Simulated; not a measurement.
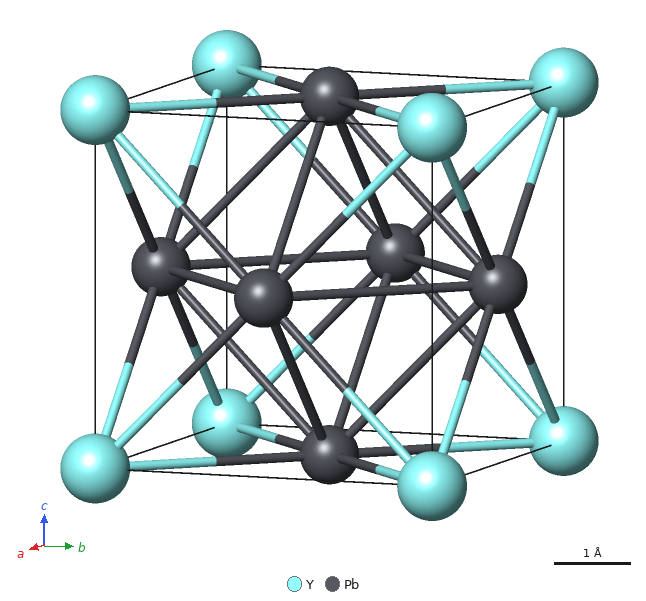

Structure drawing (ball-and-stick), viewed slightly off an axis. The frame is the conventional unit cell; atoms at its boundary are shown with their periodic copies.

YPb3, space group Pm-3m (No. 221), a = 4.81 Å, b = 4.81 Å, c = 4.81 Å, α = 90.00°, β = 90.00°, γ = 90.00°.

Calculation details: DFT PBEsol, scalar-relativistic, plane waves, PAW; a cutoff energy of 420 eV, a 6×6×6 grid in reciprocal space, Gaussian smearing of 0.05 eV, no spin polarisation.

What is the electronic character?

No gap: in this calculation bands cross the Fermi level.

How far is the cell from zero pressure?

The computed pressure is 0.0 GPa, close to zero.

The structure was taken from a structure type known for this compound. Earlier steps of the study may have refined or changed the cell and positions. A calculation with the program used it as input.

Time and hardware: the PBEsol single point behind this (4 atoms in its input) took 13 s on 4 threads (processor not recorded). The program was a development build.
